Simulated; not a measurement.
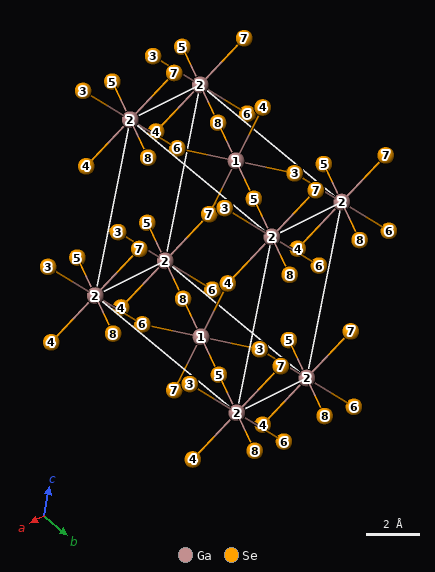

Crystalline GaSe₃ (a generated structure, set up in I4/mcm), before the relaxation. Style: ball-and-stick. Shown: the cell of the calculation, slightly off an axis.

Level of theory: DFT PBE, scalar-relativistic, plane waves, PAW.

Input file:
```yaml
crystal:
  lattice:
    - [-3.53553391, 3.53553391, 5.0]
    - [3.53553391, -3.53553391, 5.0]
    - [3.53553391, 3.53553391, -5.0]
  atoms:
    - { symbol: Ga, position: [0.5, 0.5, 0.0] }
    - { symbol: Ga, position: [0.0, 0.0, 0.0] }
    - { symbol: Se, position: [0.29071946, 0.79071946, 0.08143892] }
    - { symbol: Se, position: [0.79071946, 0.70928054, 0.5] }
    - { symbol: Se, position: [0.75, 0.75, 0.0] }
    - { symbol: Se, position: [0.70928054, 0.20928054, 0.91856108] }
    - { symbol: Se, position: [0.20928054, 0.29071946, 0.5] }
    - { symbol: Se, position: [0.25, 0.25, 0.0] }
basis:
  ecutwfc: 420
kpoints:
  mp_grid: { grid: [8, 8, 8] }
hamiltonian:
  xc: pbe
scf:
  occupations: { method: gaussian, width: 0.1 }
output:
  forces: true
  stress: true
  eigenvalues: true
  write_density: true
  write_potential: true
  elf: true
  volumetric_format: npy
relax:
  adjacent_minimum: "off"
  f_tol: 0.01
  max_steps: 80
  cell: { stress_tol: 0.05 }
```

Launched with:
```bash
dft run input.yaml --threads 1 --pin off --max-ram 2560MiB --backend cpu --events-out ev --progress --plain --runs-dir out
```

What does the optimiser find from here?

The largest moves relative to the cell, 0.89 Å, are those of Se3, Se4, Se6 and Se7. Se7 goes along [−1 1 0]. Ga stays in place. The drawn cell changes as follows: a = b = c 7.071 → 6.953 Å (−1.7 %), α 120.0° → 120.4°, β 120.0° → 120.4°, γ 90.0° → 89.3°; the volume changes by −5.5 %. Near-neighbour distances that change, for instance: Se3–Se6 4.186 → 2.299 Å, Ga1–Se3 2.533 → 2.764 Å, Ga1–Se5 2.500 → 2.474 Å. New near contacts form: Se3–Se6 (4.19 → 2.30 Å), Se4–Se7 (4.19 → 2.30 Å). Among the angles between lasting bonds that change: Ga1–Se3–Ga2 161.5° → 124.2°. The space group stays I4/mcm (No. 140). Over 8 accepted moves (9 points after the start) the energy falls by 353 meV per atom. Largest force component: 0.12 eV/Å at the start, 0.004 eV/Å at the end. Pressure: 0.01 GPa at the start and 0.02 GPa at the end. At 1 point the geometry stayed and the basis and grid were re-selected for the new cell (energy shift of 0.2 meV per atom at most each time). Cost: 8.9 min on 1 thread of Intel(R) Xeon(R) CPU @ 2.80GHz (Skylake/Cascade Lake) (shared host), peak memory 1.1 GiB.

Final geometry:

```
Ga Se
1.0
    -3.45423    3.45423    4.94798
     3.45423   -3.45423    4.94798
     3.45423    3.45423   -4.94798
Ga Se
2 6
Direct
  0.50000 0.50000 0.00000
  0.00000 0.00000 0.00000
  0.38233 0.88233 0.26465
  0.88233 0.61767 0.50000
  0.75000 0.75000 0.00000
  0.61767 0.11767 0.73535
  0.11767 0.38233 0.50000
  0.25000 0.25000 0.00000
```

After the run, drawn alike:

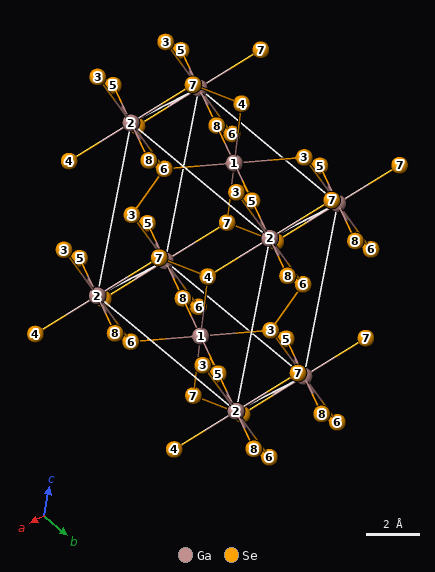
